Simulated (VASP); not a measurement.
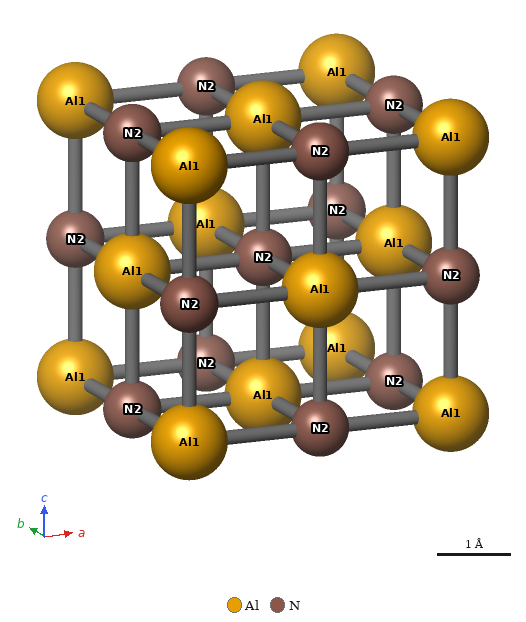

Figure 1. The structure (ball-and-stick view of the cell 4 times as large as that of the calculation, set on its symmetry axes, seen slightly off an axis; atoms are numbered from 1 in the order of the input). An atom can appear more than once, as a periodic image. Near neighbours in the periodic cell (some may lie outside the picture): Al has 6 N at 1.98 Å; N has 6 Al at 1.98 Å.

## Mending a single-point calculation on AlN

System: AlN (Fm-3m, 2 atoms in the cell).
Method of run 1: DFT, plane waves, PAW, settings varied from a PBE run (VASP 6.6.1).

The structure was built on a prototype by a generator. The geometry comes from this level: r2SCAN (a point of a series of strains). 

### INCAR, run 1
```
SIGMA = 0.020000
EDIFF = 1.00e-07
GGA = PE
PREC = Accurate
IBRION = -1
ISIF = 2
ISMEAR = -1
NBANDS = 11
NSW = 0
LASPH = .TRUE.
LCHARG = .FALSE.
LWAVE = .FALSE.
LREAL = .FALSE.
NELM = 92
ENCUT = 35
```

### KPOINTS, run 1
```
KPOINTS created by Atomic Simulation Environment
0
Gamma
10 10 10
0 0 0
```

### POSCAR, run 1
```
Al N
 1.0000000000000000
     0.0000000000000000    1.9784910831000000    1.9784910831000000
     1.9784910831000000    0.0000000000000000    1.9784910831000000
     1.9784910831000000    1.9784910831000000    0.0000000000000000
 Al  N
   1   1
Cartesian
  0.0000000000000000  0.0000000000000000  0.0000000000000000
  1.9784910831000000  1.9784910831000000  1.9784910831000000
```

Command:
```bash
mpirun -np 1 vasp_std
```

Hardware: 1 CPU thread, shared host.

### OSZICAR and lines of OUTCAR (run 1)
```
N       E                     dE             d eps       ncg     rms          rms(c)
[... from OUTCAR:]
###     ###     |
|                                                                             |
|     EDDAV: Call to ZHEGV failed. Returncode = 10 2 16                       |
|                                                                             |
|       ---->  I REFUSE TO CONTINUE WITH THIS SICK JOB ... BYE!!! <----       |
|                                                                             |
 -----------------------------------------------------------------------------

1
```

**Diagnose this run and give a change of the input that cures it.**

Some settings of this run were drawn to be unusual or wrong (NELM = 92; ENCUT = 35). The program refused the input: “EDDAV: Call to ZHEGV failed. Returncode = 10 2 16 ----> I REFUSE TO CONTINUE WITH THIS SICK JOB ... BYE!!! <----”

A run of the same system that converges differs from this input as follows (lines with − go, lines with + come):
```diff
+ENCUT = 520.000000
+NELM = 120
-NELM = 92
-ENCUT = 35
```

### OSZICAR and lines of OUTCAR (run 2)
```
N       E                     dE             d eps       ncg     rms          rms(c)
DAV:   1     0.103220793632E+02    0.10322E+02   -0.41587E+03  1058   0.638E+02
DAV:   2    -0.156075975133E+02   -0.25930E+02   -0.25267E+02  1201   0.143E+02
DAV:   3    -0.162535615611E+02   -0.64596E+00   -0.64530E+00  1287   0.211E+01
DAV:   4    -0.162559486144E+02   -0.23871E-02   -0.23869E-02  1154   0.137E+00
DAV:   5    -0.162559681672E+02   -0.19553E-04   -0.19553E-04  1226   0.116E-01    0.788E+00
DAV:   6    -0.144746657824E+02    0.17813E+01   -0.71825E+00  1136   0.147E+01    0.286E+00
DAV:   7    -0.144517458787E+02    0.22920E-01   -0.22518E-01  1165   0.335E+00    0.186E+00
DAV:   8    -0.144468106463E+02    0.49352E-02   -0.14967E-02  1106   0.106E+00    0.358E-01
DAV:   9    -0.144464505125E+02    0.36013E-03   -0.14360E-03  1145   0.234E-01    0.161E-01
DAV:  10    -0.144465043148E+02   -0.53802E-04   -0.14282E-04  1166   0.859E-02    0.509E-02
DAV:  11    -0.144464973705E+02    0.69442E-05   -0.23229E-05  1196   0.277E-02    0.790E-03
DAV:  12    -0.144464971197E+02    0.25085E-06   -0.73035E-07  1139   0.721E-03    0.132E-03
DAV:  13    -0.144464970643E+02    0.55422E-07   -0.17744E-08   619   0.879E-04
   1 F= -.14446497E+02 E0= -.14446497E+02  d E =-.254986E-11
       N       E                     dE             ncg
DAV:   1     0.747528393398E+03   -0.20782E+04      154
DAV:   2     0.577108856668E+03   -0.17042E+03      178
DAV:   3     0.572980321980E+03   -0.41285E+01      206
DAV:   4     0.572963208307E+03   -0.17114E-01      175
DAV:   5     0.572963024301E+03   -0.18401E-03      190
DAV:   6     0.572963021845E+03   -0.24557E-05      183
DAV:   7     0.572963021810E+03   -0.35202E-07      185
[... from OUTCAR:]
   NELECT =       8.0000    total number of electrons
 E-fermi :  11.2407
  free  energy   TOTEN  =       -14.4464970643 eV
  energy  without entropy=      -14.4464970643  energy(sigma->0) =      -14.44649706
```

### The two runs side by side

| quantity | run 1 | run 2 |
| --- | --- | --- |
| outcome | refused | converged |
| free energy per atom (eV) | – | −7.2232 |
| gap on the mesh (eV) | – | 5.19 |
| pressure (GPa) | – | 24.97 |
| volume per atom (Å³) | – | 7.74 |
| largest force (eV/Å) | – | 0.000 |
| SCF iterations | – | 13 |
| irreducible k-points | – | 47 |

Notes on run 2: The cell is under a pressure of 25 GPa at this level, so it is not at its volume of zero pressure.
